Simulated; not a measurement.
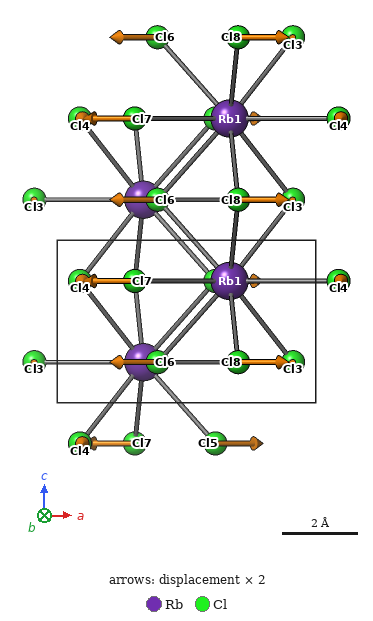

This is a relaxation of a crystal of RbCl$_{3}$ (a generated structure, set up in P6_3/m) (coarse preliminary run). The starting structure is drawn; orange arrows show the displacements (the part carried along by the change of the cell is left out), 2 times their true length.

Style: ball-and-stick. Shown: the cell of the calculation, repeated 1 × 1 × 2 with one cell outlined, along the b axis.

The calculation used an electronic-structure code, DFT PBE, scalar-relativistic, plane waves, PAW.

Input file:
```yaml
crystal:
  lattice:
    - [7.99280503, 0.0, 0.0]
    - [-3.99640252, 6.9219722, 0.0]
    - [0.0, 0.0, 4.34840653]
  atoms:
    - { symbol: Rb, position: [0.66666667, 0.33333333, 0.75] }
    - { symbol: Rb, position: [0.33333333, 0.66666667, 0.25] }
    - { symbol: Cl, position: [0.9120633, 0.61169028, 0.25] }
    - { symbol: Cl, position: [0.0879367, 0.38830972, 0.75] }
    - { symbol: Cl, position: [0.61169028, 0.69962698, 0.75] }
    - { symbol: Cl, position: [0.38830972, 0.30037302, 0.25] }
    - { symbol: Cl, position: [0.30037302, 0.9120633, 0.75] }
    - { symbol: Cl, position: [0.69962698, 0.0879367, 0.25] }
basis:
  ecutwfc: 420
kpoints:
  mp_grid: { grid: [3, 3, 4] }
hamiltonian:
  xc: pbe
scf:
  occupations: { method: gaussian, width: 0.1 }
  lower_state_search: "off"
output:
  forces: true
  stress: true
  eigenvalues: true
relax:
  adjacent_minimum: "off"
  f_tol: 0.04
  max_steps: 70
  cell: { stress_tol: 0.4 }
```

Command:
```bash
dft run input.yaml --threads 1 --pin off --max-ram 2560MiB --backend cpu --events-out ev --progress --plain --runs-dir out
```

**Describe the change and its energy.**

The energy falls by 1.740 eV per cell of the calculation in 8 accepted moves (10 points after the start). The largest force component goes from 0.48 to 0.0068 eV/Å. The pressure goes from 3.33 to −0.06 GPa. The line search rejected the trial step at point 8 of the run, counted from 0. The SCF was repeated once at an unchanged geometry on a basis and grid sized afresh for the cell, which shifted the energy by less than 0.05 meV per cell of the calculation at most. The largest moves relative to the cell, 0.78 Å, are those of Cl3, Cl4, Cl5, Cl6, Cl7 and Cl8. Cl8 goes along +a. Rb stays in place. The volume changes by −0.5 %, with a = b 7.993 → 7.905 Å (−1.1 %), c 4.348 → 4.423 Å (+1.7 %). Among the contacts that change: Rb1–Cl3 3.027 → 3.405 Å, Rb1–Cl4 3.170 → 3.547 Å. Bond angles that change, for instance: Rb1–Cl3–Rb2 110.8° → 93.7°, Rb1–Cl3–Rb1 91.8° → 81.0°. The space group stays P6_3/m (No. 176).

Time and hardware: the PBE cell relaxation behind this (8 atoms in its input) took 71 s of wall time on one thread of Intel Xeon at 2.7 GHz, with a peak memory of 0.48 GiB. The host was shared with other jobs. The program was a development build.
